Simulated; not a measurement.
# Dielectric response of KCl (110) films, part 2 of 5

Wanted: ε of rocksalt KCl (110) by finite fields on slabs, and the band edges against the vacuum where run.

Plane-wave DFT, PBE, built-in PAW (the session's first sound run).

So far, gap on the k-mesh (eV): step 2 (relaxing the film, 10 atoms, units 5) 4.32.

## 3. The relaxed film, single point, 10 atoms, units 5

The film was relaxed beforehand; a single point on the relaxed positions gives its levels and potential.

Input file input.yaml:

```yaml
crystal:
  lattice:
    - [4.44770165, 0.0, 0.0]
    - [0.0, 6.29, 0.0]
    - [0.0, 0.0, 26.8954033073]
  atoms:
    - { symbol: K, position: [0.5, 0.5, 0.3354130828] }
    - { symbol: Cl, position: [0.5, 0.0, 0.3323418094] }
    - { symbol: K, position: [0.0, 0.0, 0.4132349045] }
    - { symbol: Cl, position: [0.0, 0.5, 0.4145252851] }
    - { symbol: K, position: [0.5, 0.5, 0.5000000001] }
    - { symbol: Cl, position: [0.5, 0.0, 0.4999999995] }
    - { symbol: K, position: [0.0, 0.0, 0.5867650952] }
    - { symbol: Cl, position: [0.0, 0.5, 0.5854747157] }
    - { symbol: K, position: [0.5, 0.5, 0.6645869174] }
    - { symbol: Cl, position: [0.5, 0.0, 0.6676581904] }
kpoints:
  mp_grid: { grid: [6, 4, 1] }
hamiltonian:
  xc: pbe
scf:
  occupations: { method: fixed }
  convergence: { dr2_threshold: 1.0e-09 }
efield:
  axis: 3
  dipole_correction: true
  ramp_position: 0.97
  ramp_width: 0.06
output:
  eigenvalues: true
  write_potential: true
  write_density: true
  volumetric_format: npy
```

The run is started by

```sh
dft run input.yaml --threads 4 --pin off --max-ram 12288MiB --backend cpu --events-out ev --progress --plain --runs-dir out
```

Numbers of over 12 decimals in the logs are rounded to 6 here.

What it wrote:

```text
[...]
Crystal: 10 atoms, lattice volume = 752.427 Å³
Basis set: ecut = 420 eV, 14767 PW (Γ)
Bands: 50, of which v1, the nominal top of the filled ones, is band 40 counted from 1 (39 counted from 0)
Symmetry: 4 space group operations
k-points: 12 of 24
[...]
SCF iter   1: F=—  HF=-13105.217596 eV  |F-HF|=—  |Δ(HF+E_count)|=         —  Δρ=4.03e-4  dr2=5.17e-3  ethr=1.77e-3  p=0.000 e·Å  D=2.25e-10 V/Å  ΔV_dip=-0.00 eV  dr2_dipole=1.37e-12  V_vac-E_F(+/−)=5.65/5.65 eV  ⟨swp⟩=6.1  Hψ=2038  notcnv=0  defer=90
[...]
SCF iter   7: F=-13105.221475 eV  HF=-13105.221475 eV  |F-HF|=6.82e-10  |Δ(HF+E_count)|=   3.99e-9  Δρ=3.08e-7  dr2=7.48e-10  ethr=1.25e-12  p=0.000 e·Å  D=2.30e-8 V/Å  ΔV_dip=-0.00 eV  dr2_dipole=8.86e-15  V_vac-E_F(+/−)=5.77/5.77 eV  ⟨swp⟩=18.7  Hψ=3908  notcnv=0
SCF 1 converged in 7 iterations: F = -13105.221475 eV  dr2 = 7.48e-10
[...]
SCF converged after 7 iterations
Free energy (F): -13105.221475 eV
[...]
Internal energy: -13105.221475 eV  (E = F + TS)
E sigma→0 (E₀):  -13105.221475 eV
Fermi energy:    -2.801162 eV
Dipole field:    D = -0.000000 V/Å  (p = -0.000000 e·Å, saw-weighted, corrected)
Work function:   Φ+ = 5.7730 eV   Φ− = 5.7730 eV
[...]
--- Band table (eV; the first three rows and the last of 12) ---
  k-point 0: bands = [... 36 lower, -3.1400, -3.0234, -2.8124, -2.8012, 1.5144, 1.7197, 2.6214, 3.1199, ... 6 higher]
  k-point 1: bands = [... 36 lower, -3.1167, -3.0301, -2.8228, -2.8127, 1.8414, 1.9816, 2.9050, 3.3103, ... 6 higher]
  k-point 2: bands = [... 36 lower, -3.1115, -3.0370, -2.8330, -2.8240, 2.2869, 2.3634, 3.2269, 3.3375, ... 6 higher]
  k-point 11: bands = [... 36 lower, -3.2457, -3.2411, -3.0501, -3.0436, 3.4425, 3.4621, 4.2190, 4.2250, ... 6 higher]
```

The job ended after 13 s (4 threads of Arm Neoverse V1, shared host; peak memory 1.3 GiB; 51 s of CPU time).

This step gave:

| Property | Result |
| --- | --- |
| gap on the k-mesh | 4.316 eV |
| dipole along the normal | -1.76e-7 e·Å |
| electron affinity, upper face | 1.457 eV |

Running mean over 2.224 Å of the planar mean; the ramp of the sawtooth is left out. Electron's electrostatic potential energy less the highest filled level against z:

| z (Å) | electron's electrostatic potential energy less the highest filled level (eV) |
| --- | --- |
| 4 | 5.77 |
| 5 | 5.77 |
| 6 | 5.76 |
| 7 | 5.52 |
| 8 | 2.88 |
| 9 | 1.05 |
| 10 | 0.731 |
| 11 | 0.950 |
| 12 | 1.28 |
| 13 | 1.13 |
| 14 | 1.17 |
| 15 | 1.24 |
| 16 | 0.925 |
| 17 | 0.743 |
| 18 | 1.10 |
| 19 | 3.25 |
| 20 | 5.59 |
| 21 | 5.76 |
| 22 | 5.77 |
| 23 | 5.77 |

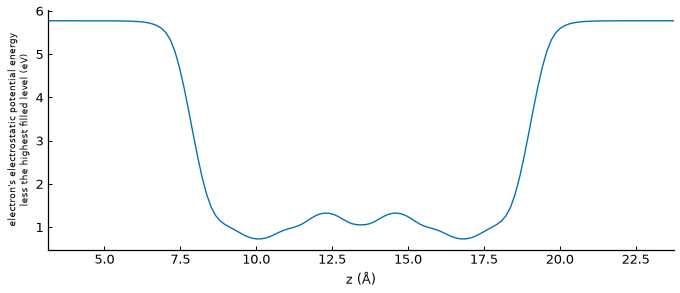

Electron's electrostatic potential energy less the highest filled level against z.

The gap is 4.32 eV, with the valence edge 5.77 eV and the conduction edge 1.46 eV under the upper vacuum level.

## 4. Atoms held, 10 atoms, units 5, field 0.05 V/Å

A sawtooth potential applies the field, turning back in the middle of the vacuum. With the dipole correction the typed value is the field outside the slab. The induced dipole is small, so the SCF threshold is tight.

Changes to input.yaml since step 3:

```diff
@@ -22,3 +22,3 @@
   occupations: { method: fixed }
-  convergence: { dr2_threshold: 1.0e-09 }
+  convergence: { dr2_threshold: 1.0e-10 }
 efield:
@@ -28,4 +28,4 @@
   ramp_width: 0.06
+  amplitude: 0.05
 output:
-  eigenvalues: true
   write_potential: true
```

What it wrote:

```text
[...]
Crystal: 10 atoms, lattice volume = 752.427 Å³
Basis set: ecut = 420 eV, 14767 PW (Γ)
Bands: 50, of which v1, the nominal top of the filled ones, is band 40 counted from 1 (39 counted from 0)
Symmetry: 4 space group operations
k-points: 12 of 24
[...]
SCF iter   1: F=—  HF=-13107.686269 eV  |F-HF|=—  |Δ(HF+E_count)|=         —  Δρ=1.84e-2  dr2=7.11e0  ethr=3.10e-3  p=0.090 e·Å  D=2.16e-2 V/Å  ΔV_dip=-0.58 eV  dr2_dipole=8.14e-4  V_vac-E_F(+/−)=9.91/9.26 eV  ⟨swp⟩=5.8  Hψ=2095  notcnv=0  defer=89
[...]
SCF iter  11: F=-13105.222783 eV  HF=-13105.222783 eV  |F-HF|=1.82e-11  |Δ(HF+E_count)|=  1.42e-10  Δρ=5.65e-8  dr2=1.15e-11  ethr=1.00e-12  p=0.052 e·Å  D=1.26e-2 V/Å  ΔV_dip=-0.34 eV  dr2_dipole=8.39e-15  V_vac-E_F(+/−)=6.11/5.22 eV  ⟨swp⟩=21.1  Hψ=3317  notcnv=0
SCF 1 converged in 11 iterations: F = -13105.222783 eV  dr2 = 1.15e-11
[...]
SCF converged after 11 iterations
[...]
Free energy (F): -13105.222783 eV
[...]
Internal energy: -13105.222783 eV  (E = F + TS)
E sigma→0 (E₀):  -13105.222783 eV
Fermi energy:    -2.710609 eV
Dipole field:    D = 0.012583 V/Å  (p = 0.052321 e·Å, saw-weighted, corrected)
Work function:   not extracted (applied field tilts the vacuum); planar V_es + V_field profile in the machine report
[...]
--- Band table (eV; the first three rows and the last of 12) ---
  k-point 0: bands = [... 36 lower, -3.0545, -2.9732, -2.9029, -2.7106, 1.4535, 1.7710, 2.5907, 3.0008, ... 6 higher]
  k-point 1: bands = [... 36 lower, -3.1684, -2.9722, -2.9140, -2.7214, 1.7579, 2.0568, 2.8739, 3.2023, ... 6 higher]
  k-point 2: bands = [... 36 lower, -3.1722, -2.9746, -2.9250, -2.7321, 2.1769, 2.4686, 3.1043, 3.4354, ... 6 higher]
  k-point 11: bands = [... 36 lower, -3.2687, -3.1491, -3.1450, -2.9488, 3.3262, 3.5766, 4.0584, 4.2978, ... 6 higher]
```

It took 15 s on 4 threads; peak memory 1.3 GiB.

Numbers from this step:

```
gap on the k-mesh       : 4.164 eV
dipole along the normal : 0.05232 e·Å
```

The dipole is 0.0523 e·Å, and the gap on the mesh 4.164 eV.

## 5. Single point, 10 atoms, units 5, field -0.05 V/Å

Changes to input.yaml since step 4:

```diff
@@ -28,3 +28,3 @@
   ramp_width: 0.06
-  amplitude: 0.05
+  amplitude: -0.05
 output:
```

What it wrote:

```text
[...]
Crystal: 10 atoms, lattice volume = 752.427 Å³
Basis set: ecut = 420 eV, 14767 PW (Γ)
Bands: 50, of which v1, the nominal top of the filled ones, is band 40 counted from 1 (39 counted from 0)
Symmetry: 4 space group operations
k-points: 12 of 24
[...]
k-point 0: bands = [... 36 lower, -3.0545, -2.9732, -2.9029, -2.7106, 1.4535, 1.7710, 2.5907, 3.0008, ... 6 higher]
  k-point 1: bands = [... 36 lower, -3.1684, -2.9722, -2.9140, -2.7214, 1.7579, 2.0568, 2.8739, 3.2023, ... 6 higher]
  k-point 2: bands = [... 36 lower, -3.1722, -2.9746, -2.9250, -2.7321, 2.1769, 2.4686, 3.1043, 3.4354, ... 6 higher]
  k-point 11: bands = [... 36 lower, -3.2687, -3.1491, -3.1450, -2.9488, 3.3262, 3.5766, 4.0584, 4.2978, ... 6 higher]
[key lines of the parts left out:]
SCF converged after 11 iterations
Free energy (F): -13105.222783 eV
Fermi energy:    -2.710609 eV
Dipole field:    D = -0.012583 V/Å  (p = -0.052321 e·Å, saw-weighted, corrected)
```

Wall time 15 s (4 threads); peak memory 1.3 GiB.

The dipole is -0.0523 e·Å, and the gap on the mesh 4.164 eV.

## 6. Response with the atoms held, 10 atoms, units 5

This step: plane-wave DFT, PBE, built-in PAW; response to a field along the normal, atoms held.

The two fields give this film's response with the atoms held: the electronic part.

Numbers from this step:

| Property | Result |
| --- | --- |
| equivalent conductor thickness p/(ε₀AE) | 6.768 Å |
| distance between the outer atoms | 9.018 Å |
| thickness | 11.12 Å |
| inner field over outer field | 0.4394 |
| local ε in the middle | 2.276 |

Local field over the applied field, running mean. From the potentials at -0.05 and 0.05 V/Å; running mean over 2.224 Å, taken twice. The local field over applied field by z:

| z (Å) | local field over applied field |
| --- | --- |
| 5 | 0.994 |
| 6 | 0.962 |
| 7 | 0.842 |
| 8 | 0.632 |
| 9 | 0.456 |
| 10 | 0.403 |
| 11 | 0.421 |
| 12 | 0.439 |
| 13 | 0.439 |
| 14 | 0.439 |
| 15 | 0.438 |
| 16 | 0.418 |
| 17 | 0.404 |
| 18 | 0.469 |
| 19 | 0.655 |
| 20 | 0.860 |
| 21 | 0.968 |
| 22 | 0.995 |

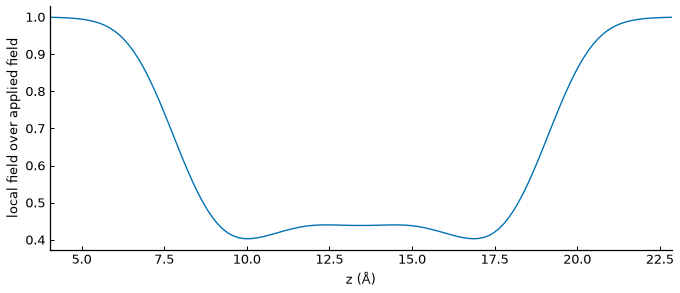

Local field over applied field against z.

The induced electron density oscillates, so the rows of the table below give means over windows of 2.32 Å about each position, cut where the curve ends. Its maxima inside the range that stand out by 2 % of the span (Å: e/Å³ per V/Å): 8.1: 0.00267, 10.5: 9.3e-4, 12.7: 0.00140, 15.1: 0.00133, 17.2: 0.00128. Its minima: 9.7: -0.00128, 11.8: -0.00133, 14.2: -0.00140, 16.4: -9.3e-4, 18.8: -0.00267.

Electrons, planar mean, per unit field. Table of induced electron density by z; means over each step:

| z (Å) | induced electron density (e/Å³ per V/Å) |
| --- | --- |
| 5.19 | 5.1e-5 |
| 7.51 | 0.00147 |
| 9.83 | -7.0e-6 |
| 12.15 | 1.6e-5 |
| 14.47 | -2.9e-5 |
| 16.79 | 1.1e-4 |
| 19.11 | -0.00152 |
| 21.43 | -8.7e-5 |

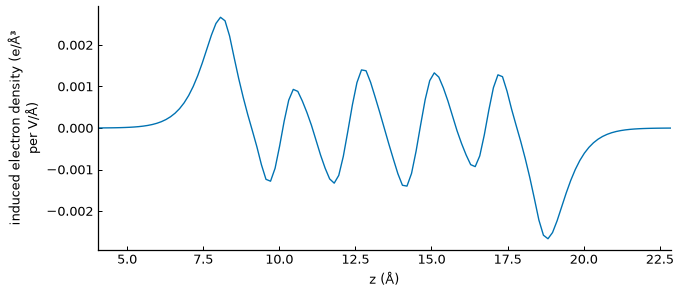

Induced electron density against z.

By hand: between -0.05 and 0.05 V/Å the dipole changes by 0.1046 e·Å, a slope of 1.046 e·Å²/V. A perfect conductor of thickness t has p = ε₀AEt, so t = 180.95 × 1.046 / 27.976 = 6.77 Å (e/ε₀ = 180.95 V·Å, A in Å²).

The induced dipole is that of a conductor 6.77 Å thick.

## 7. Relaxing in the field, 10 atoms, field 0.05 V/Å

This step: plane-wave DFT, PBE, built-in PAW.

Now the atoms may follow the field. A weak field makes forces of meV/Å to tens of meV/Å, so the force tolerance is set well below the usual one.

Changes to input.yaml since step 5:

```diff
@@ -28,3 +28,6 @@
   ramp_width: 0.06
-  amplitude: -0.05
+  amplitude: 0.05
+relax:
+  f_tol: 0.0006
+  max_steps: 70
 output:
```

What it wrote:

```text
[...]
Crystal: 10 atoms, lattice volume = 752.427 Å³
Basis set: ecut = 420 eV, 14767 PW (Γ), exchange–correlation on 60×90×360 points (8 copies of the dense FFT grid, shifted against one another)
Bands: 50, of which v1, the nominal top of the filled ones, is band 40 counted from 1 (39 counted from 0)
Symmetry: 4 space group operations
k-points: 12 of 24
[...]
SCF iter   1: F=—  HF=-13107.686148 eV  |F-HF|=—  |Δ(HF+E_count)|=         —  Δρ=1.84e-2  dr2=7.11e0  ethr=3.10e-3  p=0.090 e·Å  D=2.16e-2 V/Å  ΔV_dip=-0.58 eV  dr2_dipole=8.14e-4  V_vac-E_F(+/−)=9.91/9.26 eV  ⟨swp⟩=5.8  Hψ=2096  notcnv=0  defer=89
[...]
SCF iter  11: F=-13105.222773 eV  HF=-13105.222773 eV  |F-HF|=8.73e-11  |Δ(HF+E_count)|=  2.89e-10  Δρ=5.61e-8  dr2=1.15e-11  ethr=1.00e-12  p=0.052 e·Å  D=1.26e-2 V/Å  ΔV_dip=-0.34 eV  dr2_dipole=8.87e-15  V_vac-E_F(+/−)=6.11/5.22 eV  ⟨swp⟩=6.1  Hψ=2714  notcnv=0
SCF 1 converged in 11 iterations: F = -13105.222773 eV  dr2 = 1.15e-11
[...]
relax step   1: F+E_penalty+E_count = -13105.22277324 eV  Δ(F+E_penalty+E_count) = +0.000e0 eV  max|allowed force component| = 2.652e-2 eV/Å  Δτ_max = 0.0000 Å  (11 SCF iters, accepted)
[...]
SCF iter   8: F=-13105.223523 eV  HF=-13105.223523 eV  |F-HF|=7.28e-12  |Δ(HF+E_count)|=  5.15e-10  Δρ=2.66e-8  dr2=4.64e-12  ethr=1.00e-12  p=0.080 e·Å  D=1.91e-2 V/Å  ΔV_dip=-0.51 eV  dr2_dipole=3.60e-13  V_vac-E_F(+/−)=6.08/5.36 eV  ⟨swp⟩=6.2  Hψ=2591  notcnv=0
SCF 2 converged in 8 iterations: F = -13105.223523 eV  dr2 = 4.64e-12
relax step   2: F+E_penalty+E_count = -13105.22352282 eV  Δ(F+E_penalty+E_count) = -7.496e-4 eV  max|allowed force component| = 5.811e-3 eV/Å  Δτ_max = 0.0115 Å  (8 SCF iters, accepted)
SCF iter   1: F=—  HF=-13105.223663 eV  |F-HF|=—  |Δ(HF+E_count)|=         —  Δρ=1.43e-5  dr2=1.38e-5  ethr=6.67e-8  p=0.080 e·Å  D=1.91e-2 V/Å  ΔV_dip=-0.51 eV  dr2_dipole=7.76e-6  V_vac-E_F(+/−)=6.08/5.36 eV  ⟨swp⟩=2.9  Hψ=1103  notcnv=0  defer=96
[...]
SCF iter   6: F=-13105.223538 eV  HF=-13105.223538 eV  |F-HF|=4.55e-11  |Δ(HF+E_count)|=  1.66e-10  Δρ=6.57e-8  dr2=1.75e-11  ethr=1.00e-12  p=0.083 e·Å  D=1.99e-2 V/Å  ΔV_dip=-0.54 eV  dr2_dipole=5.49e-13  V_vac-E_F(+/−)=6.07/5.38 eV  ⟨swp⟩=5.6  Hψ=2627  notcnv=0
SCF 3 converged in 6 iterations: F = -13105.223538 eV  dr2 = 1.75e-11
relax step   3: F+E_penalty+E_count = -13105.22353765 eV  Δ(F+E_penalty+E_count) = -1.483e-5 eV  max|allowed force component| = 8.203e-4 eV/Å  Δτ_max = 0.0013 Å  (6 SCF iters, accepted)
SCF iter   1: F=—  HF=-13105.223654 eV  |F-HF|=—  |Δ(HF+E_count)|=         —  Δρ=2.05e-6  dr2=8.38e-8  ethr=1.14e-8  p=0.083 e·Å  D=1.99e-2 V/Å  ΔV_dip=-0.54 eV  dr2_dipole=1.14e-8  V_vac-E_F(+/−)=6.07/5.38 eV  ⟨swp⟩=2.2  Hψ=986  notcnv=0  defer=83
[...]
SCF iter   4: F=-13105.223538 eV  HF=-13105.223538 eV  |F-HF|=2.36e-10  |Δ(HF+E_count)|=   1.44e-9  Δρ=1.02e-7  dr2=6.46e-11  ethr=1.00e-12  p=0.083 e·Å  D=1.99e-2 V/Å  ΔV_dip=-0.54 eV  dr2_dipole=3.90e-12  V_vac-E_F(+/−)=6.07/5.38 eV  ⟨swp⟩=5.0  Hψ=3093  notcnv=0
SCF 4 converged in 4 iterations: F = -13105.223538 eV  dr2 = 6.46e-11
relax step   4: F+E_penalty+E_count = -13105.22353800 eV  Δ(F+E_penalty+E_count) = -3.544e-7 eV  max|allowed force component| = 2.381e-4 eV/Å  Δτ_max = 0.0003 Å  (4 SCF iters, accepted)
NSCF: frozen V_eff on 12 k-points
[...]
SCF converged after 4 iterations
[...]
Free energy (F): -13105.223538 eV
[...]
Internal energy: -13105.223538 eV  (E = F + TS)
E sigma→0 (E₀):  -13105.223538 eV
Fermi energy:    -2.773068 eV
Dipole field:    D = 0.019936 V/Å  (p = 0.082896 e·Å, saw-weighted, corrected)
Work function:   not extracted (applied field tilts the vacuum); planar V_es + V_field profile in the machine report
[...]
--- Forces (eV/Å), atoms counted from 1 ---
  atom   1  K      0.00000000     0.00000000    -0.00017040
  atom   2  Cl     0.00000000     0.00000000    -0.00009942
  atom   3  K      0.00000000     0.00000000     0.00018013
  atom   4  Cl     0.00000000     0.00000000     0.00023847
  atom   5  K      0.00000000     0.00000000    -0.00017833
  atom   6  Cl     0.00000000     0.00000000    -0.00010728
  atom   7  K      0.00000000     0.00000000     0.00011715
  atom   8  Cl     0.00000000     0.00000000     0.00017505
  atom   9  K      0.00000000     0.00000000    -0.00011808
  atom  10  Cl     0.00000000     0.00000000    -0.00003311
  max |Σ_I F_I| component: 4.18e-6 eV/Å
--- Band table (eV; the first three rows and the last of 12) ---
  k-point 0: bands = [... 36 lower, -3.1111, -3.0145, -2.8398, -2.7731, 1.4993, 1.7310, 2.6101, 3.0675, ... 6 higher]
  k-point 1: bands = [... 36 lower, -3.1276, -3.0187, -2.8506, -2.7842, 1.8184, 2.0009, 2.8940, 3.2675, ... 6 higher]
  k-point 2: bands = [... 36 lower, -3.1245, -3.0237, -2.8612, -2.7951, 2.2534, 2.3945, 3.1780, 3.3753, ... 6 higher]
  k-point 11: bands = [... 36 lower, -3.2783, -3.2080, -3.0841, -3.0094, 3.3953, 3.5103, 4.1436, 4.2958, ... 6 higher]
--- Relaxed structure (4 steps of the walk, 4 accepted, 0 SCFs on fresh bases) ---
  F+E_penalty+E_count = -13105.22353800 eV   max|allowed force component| = 2.381e-4 eV/Å
  atoms:
    - { symbol: K, position: [0.5, 0.5, 0.335834] }
    - { symbol: Cl, position: [0.5, 0.0, 0.331902] }
    - { symbol: K, position: [0.0, 0.0, 0.413202] }
    - { symbol: Cl, position: [0.0, 0.5, 0.414598] }
    - { symbol: K, position: [0.5, 0.5, 0.500383] }
    - { symbol: Cl, position: [0.5, 0.0, 0.499615] }
    - { symbol: K, position: [0.0, 0.0, 0.586683] }
    - { symbol: Cl, position: [0.0, 0.5, 0.585565] }
    - { symbol: K, position: [0.5, 0.5, 0.665006] }
    - { symbol: Cl, position: [0.5, 0.0, 0.667212] }
```

The job ended after 36 s (4 threads; peak memory 1.2 GiB).

The steps of the relaxation:

| step | energy less that of the first step (eV) | largest force component (eV/Å) |
| --- | --- | --- |
| 1 | 0.0000 | 0.0265 |
| 2 | -0.0008 | 0.0058 |
| 3 | -0.0008 | 0.0008 |
| 4 | -0.0008 | 0.0002 |

The run keeps the 4 symmetry operations that it works with, so distortions that break them were not tested.

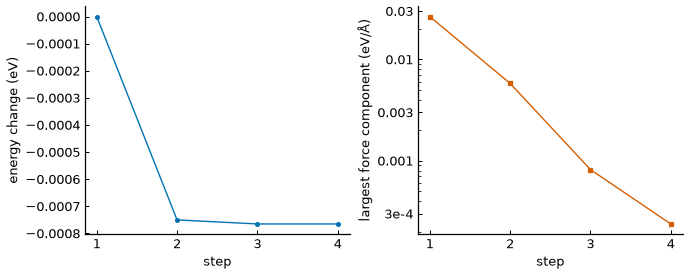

Energy and largest force along the relaxation.

The atoms that moved most (Å):

| atom | dx | dy | dz | length |
| --- | --- | --- | --- | --- |
| Cl10 | 0.000 | 0.000 | -0.012 | 0.012 |
| Cl2 | 0.000 | 0.000 | -0.012 | 0.012 |
| K1 | 0.000 | 0.000 | 0.011 | 0.011 |
| K9 | 0.000 | 0.000 | 0.011 | 0.011 |
| Cl6 | 0.000 | 0.000 | -0.010 | 0.010 |
| K5 | 0.000 | 0.000 | 0.010 | 0.010 |

The relaxed structure:

```xyz
10
Lattice="4.4477 0.0000 0.0000 0.0000 6.2900 0.0000 0.0000 0.0000 26.8954" Properties=species:S:1:pos:R:3
K     2.2239    3.1450    9.0324
Cl    2.2239    0.0000    8.9266
K     0.0000    0.0000   11.1132
Cl    0.0000    3.1450   11.1508
K     2.2239    3.1450   13.4580
Cl    2.2239    0.0000   13.4373
K     0.0000    0.0000   15.7791
Cl    0.0000    3.1450   15.7490
K     2.2239    3.1450   17.8856
Cl    2.2239    0.0000   17.9449
```

This step gave:

| Item | Value |
| --- | --- |
| gap on the k-mesh | 4.272 eV |
| dipole along the normal | 0.08290 e·Å |

The relaxation took 4 steps and lowered the energy by 7.6e-4 eV; the largest force on the free atoms ends at 2.4e-4 eV/Å.

The dipole is 0.0829 e·Å, and the gap on the mesh 4.272 eV.

## 8. Field on, atoms free, 10 atoms, field -0.05 V/Å

The opposite sign, again from the field-free geometry; the difference of the two cancels what relaxes without a field.

Changes to input.yaml since step 7:

```diff
@@ -28,3 +28,3 @@
   ramp_width: 0.06
-  amplitude: 0.05
+  amplitude: -0.05
 relax:
```

What it wrote:

```text
[...]
Crystal: 10 atoms, lattice volume = 752.427 Å³
Basis set: ecut = 420 eV, 14767 PW (Γ), exchange–correlation on 60×90×360 points (8 copies of the dense FFT grid, shifted against one another)
Bands: 50, of which v1, the nominal top of the filled ones, is band 40 counted from 1 (39 counted from 0)
Symmetry: 4 space group operations
k-points: 12 of 24
[...]
- { symbol: Cl, position: [0.5, 0.0, 0.332788] }
    - { symbol: K, position: [0.0, 0.0, 0.413317] }
    - { symbol: Cl, position: [0.0, 0.5, 0.414435] }
    - { symbol: K, position: [0.5, 0.5, 0.499617] }
    - { symbol: Cl, position: [0.5, 0.0, 0.500385] }
    - { symbol: K, position: [0.0, 0.0, 0.586798] }
    - { symbol: Cl, position: [0.0, 0.5, 0.585402] }
    - { symbol: K, position: [0.5, 0.5, 0.664166] }
    - { symbol: Cl, position: [0.5, 0.0, 0.668098] }
[key lines of the parts left out:]
SCF converged after 4 iterations
Free energy (F): -13105.223538 eV
Fermi energy:    -2.773068 eV
Dipole field:    D = -0.019936 V/Å  (p = -0.082896 e·Å, saw-weighted, corrected)
```

Elapsed: 36 s, on 4 threads; peak memory 1.2 GiB.

Step by step:

| step | energy less that of the first step (eV) | largest force component (eV/Å) |
| --- | --- | --- |
| 1 | 0.0000 | 0.0265 |
| 2 | -0.0008 | 0.0058 |
| 3 | -0.0008 | 0.0008 |
| 4 | -0.0008 | 0.0002 |

The run keeps the 4 symmetry operations that it works with, so distortions that break them were not tested.

The atoms that moved most (Å):

| atom | dx | dy | dz | length |
| --- | --- | --- | --- | --- |
| Cl2 | 0.000 | 0.000 | 0.012 | 0.012 |
| Cl10 | 0.000 | 0.000 | 0.012 | 0.012 |
| K9 | 0.000 | 0.000 | -0.011 | 0.011 |
| K1 | 0.000 | 0.000 | -0.011 | 0.011 |
| Cl6 | 0.000 | 0.000 | 0.010 | 0.010 |
| K5 | 0.000 | 0.000 | -0.010 | 0.010 |

The relaxation took 4 steps and lowered the energy by 7.6e-4 eV; the largest force on the free atoms ends at 2.4e-4 eV/Å.

The dipole is -0.0829 e·Å, and the gap on the mesh 4.272 eV.

[end of part 2 of 5]

[Logs are printed without paths, hosts, clocks, repeated set-up lines and the standing remarks that a program may print on its own settings, such as how far it seeks lower states.]

[Hosts, paths, dates, database ids (printed as entryN), source tags and the programs' standing remarks are cut or masked in the printed files.]

[Maps of the electrostatic potential energy from the program leave out the sawtooth potential of an applied field or a dipole correction, so their vacuum need not be flat; planar profiles and work functions include it.]
